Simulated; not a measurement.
Input file:

```
crystal:
  lattice:
    - [2.918, 0.0, 0.0]
    - [0.0, 2.918, 0.0]
    - [0.0, 0.0, 4.18952]
  atoms:
    - { symbol: Ag, position: [0.0, 0.0, 0.0] }
    - { symbol: Au, position: [0.5, 0.5, 0.5] }
hamiltonian:
  xc: pbe
  pseudopotentials: { kind: paw }
kpoints:
  mp_grid: { grid: [9, 9, 6] }
scf:
  occupations: { method: fermi_dirac, width: 0.05 }
output:
  forces: true
  stress: true
  eigenvalues: true
  write_density: true
  write_potential: true
  elf: true
  volumetric_format: npy
```

Run with:

```sh
dft run input.yaml --threads 2 --pin off --max-ram 5632MiB --backend cpu --events-out ev --progress --plain --runs-dir out
```

Below, planes, directions and counts refer to the conventional cell (a = 2.92 Å, b = 2.92 Å, c = 4.19 Å, α = 90.00°, β = 90.00°, γ = 90.00°).

Space group P4/mmm; a generated structure, not necessarily the stable one.

The calculation used Kohn-Sham DFT of a periodic cell, PBE, built-in PAW.

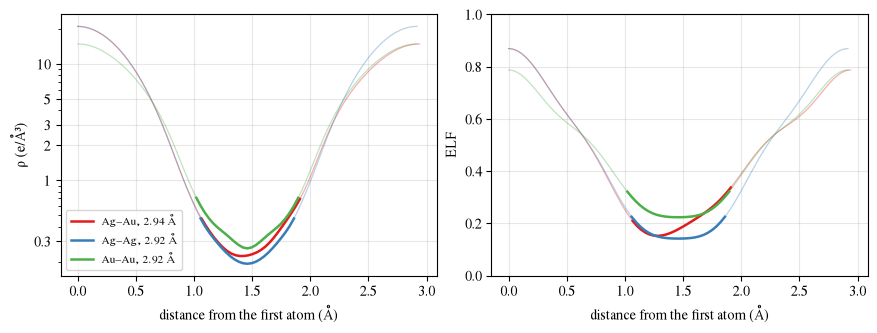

AgAu. Valence pseudo-density and electron localisation function along straight lines between neighbouring atoms. Thin, pale parts lie inside the atomic spheres.

In a PAW calculation such maps are meaningful between the atoms, not at the nuclei.

Q: Compare the contacts.

A: Ag–Au (2.94 Å): ρ is about 0.23 e/Å³ halfway; the ELF is about 0.20 at the midpoint; no localised pair shows between them.
Ag–Ag (2.92 Å): ρ is about 0.19 e/Å³ halfway; the ELF is about 0.15 at the midpoint: no localised pair shows between them.
Au–Au (2.92 Å): ρ is about 0.26 e/Å³ halfway; the ELF is about 0.20 at the midpoint: no localised pair shows between them.
